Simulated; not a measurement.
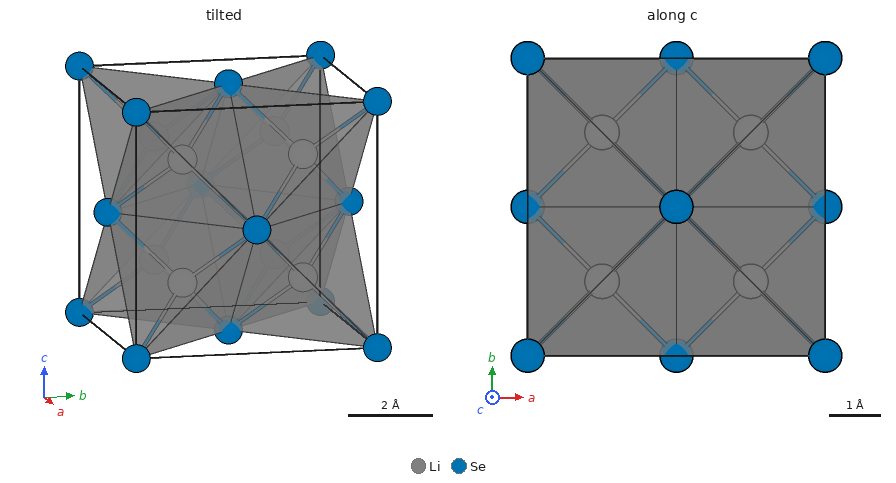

Drawn in the polyhedral manner and seen slightly off an axis and along the c axis. The drawn cell (a repeat of the simulation cell) is outlined; an atom on or near a face, edge or corner is repeated at each equivalent position.

Li2Se, a = 5.909 Å, b = 5.909 Å, c = 5.987 Å, α = 90.00°, β = 90.00°, γ = 90.00°. Strictly the space group is I4/mmm (No. 139, within 0.01 Å). It is a distorted form of a face-centred cubic structure, space group Fm-3m (No. 225) within 0.25 Å: antifluorite. Origin of the cell: a structure type filled with these elements by a generator (whether the compound takes this form wasn't checked). The cell was then strained or its atoms displaced on purpose. It was run through an electronic-structure code as a DFT input.

This one geometry was computed with an electronic-structure code (DFT, plane waves, PAW) at three levels of theory: PBE, r2SCAN and HSE06. It was relaxed with r2SCAN and then strained.

Q: How does the band gap change with the level of theory?

A: PBE: a gap of 2.92 eV, indirect; r2SCAN: a gap of 3.42 eV, indirect; HSE06: a gap of 3.76 eV, indirect.

Q: Collect the results in a table.

A:
| level | cutoff (eV) | k-mesh of the run's cell | gap (eV) | pressure (GPa) |
| --- | --- | --- | --- | --- |
| PBE | 420 | 8×8×8 | 2.92 | 1.3 |
| r2SCAN | 500 | 8×8×8 | 3.42 | 0.9 |
| HSE06 | 420 | 6×6×6 | 3.76 | 0.6 |

Gaps are taken on the k-mesh or band path of each run.

Wall times with 3 atoms in the input: PBE single point, 1.2 s; r2SCAN single point, 2.7 s; HSE06 single point, 39 s. They ran on 4 threads (processor not recorded). This isn't a like-for-like benchmark. The program was a development build.
